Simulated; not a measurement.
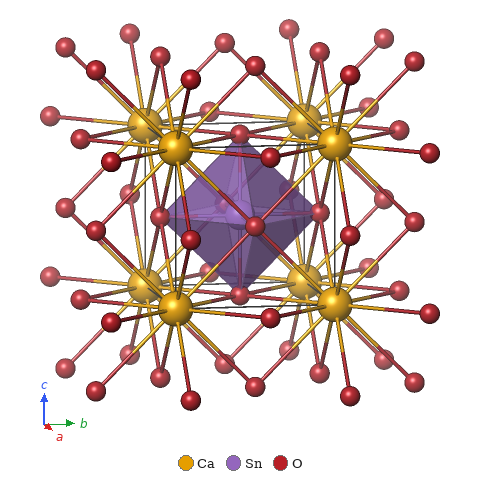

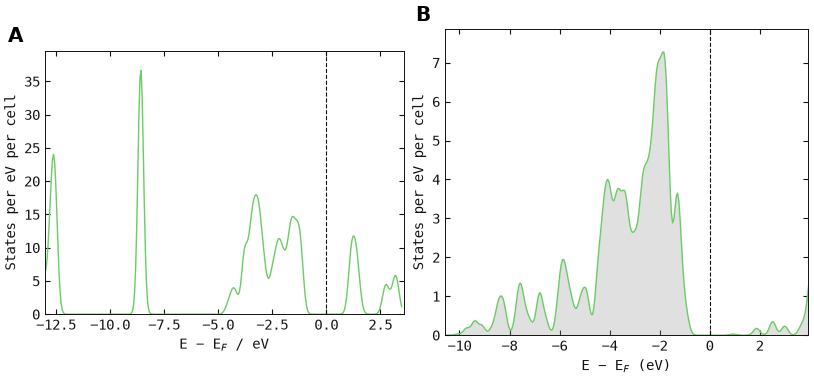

The first picture shows a structure, the second two computed total densities of states of different materials (energies from the Fermi level, put mid-gap where there is a gap; curves built from the levels of the k mesh are broadened by Gaussians of 0.3 to 0.4 eV). The structure was calculated with DFT, PBE, plane waves, PAW, no spin polarisation.

Which plot belongs to the structure shown?

B. The structure is CaSnO3, space group Pm-3m, 5 atoms in the cell, cubic perovskite type, and the calculation gives a gap of 1.8 eV. The other plot: A is Cs2ZrI6, space group P-3m1, 9 atoms in the cell, K2TiF6-164 type type (r2SCAN+rVV10, gap 2.0 eV).

Time and hardware: of two timed runs behind this (inputs of 5 to 9 atoms), the shorter took 1.9 s of wall time and the longer 37 s, on 4 threads of Arm Neoverse N1 or Arm Neoverse V2. The hosts were shared with other jobs. The program was a development build.
